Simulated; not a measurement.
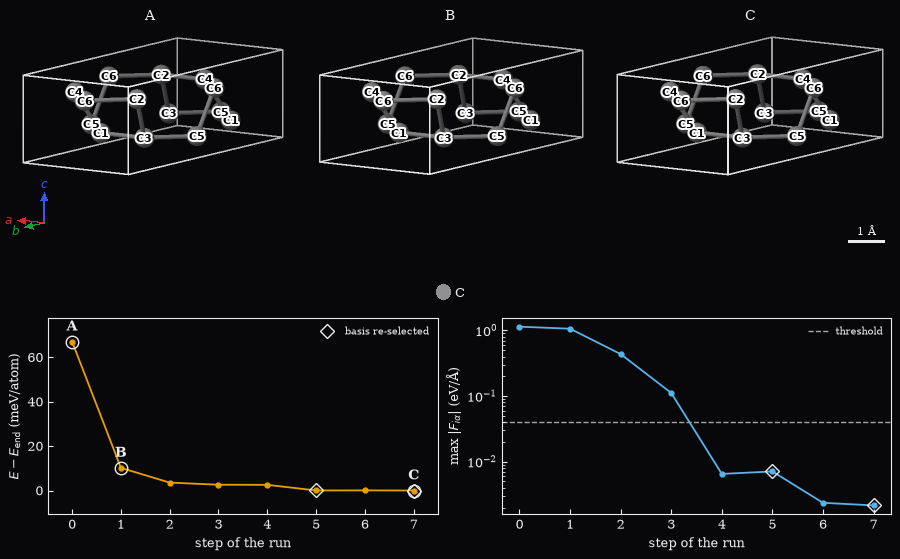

Frames of a relaxation of solid C (a generated structure, set up in Cmcm) (coarse preliminary run), marked on the history of the run. Style: ball-and-stick. Shown: the conventional cell (2 times the calculation's cell), from a free direction. Lengths and directions refer to the drawn axes.

The calculation used DFT PBE, scalar-relativistic, plane waves, PAW. (plane-wave cutoff 420 eV; k-point mesh 6 × 6 × 6; occupations gaussian; smearing width 0.1 eV; no spin polarisation; cell and atoms relaxed; force threshold 0.04 eV/Å; at most 70 steps)

### Describe the path.

The largest moves relative to the cell, 0.011 Å, are those of C1, C2, C3, C4, C5 and C6. C2 goes along [−2 1 0]. Cell: a 3.597 → 3.780 Å (+5.1 %), b 7.765 → 7.789 Å (+0.3 %), c 2.507 → 2.514 Å (+0.3 %). Volume +5.7 %. Some distances before and after: C1–C3 1.486 → 1.546 Å, C1–C5 1.511 → 1.559 Å, C1–C4 1.539 → 1.558 Å, C5–C6 1.534 → 1.526 Å. Among the angles between lasting bonds that change: C1–C5–C3 88.6° → 91.5°. The space group stays Cmcm (No. 63). After 5 accepted moves (7 points after the start) the energy has fallen by 67.0 meV per atom. Largest force component: 1.1 eV/Å at the start, 0.0022 eV/Å at the end. Pressure: 27.99 GPa at the start and 0.02 GPa at the end. At 2 points the geometry stayed and the basis and grid were re-selected for the new cell (energy shift of 2.5 meV per atom at most each time). The run took 54 s on 1 thread of Intel(R) Xeon(R) Processor @ 2.50GHz (Skylake/Cascade Lake), with other jobs on the host, peak memory 0.34 GiB. Energy changes below include the shifts from bases selected anew. From step 0 to 1: C atoms move most (0.02 Å), volume +2.8 %, energy −56.9 meV per atom. From step 1 to 7: volume +2.8 %, energy −10.2 meV per atom.
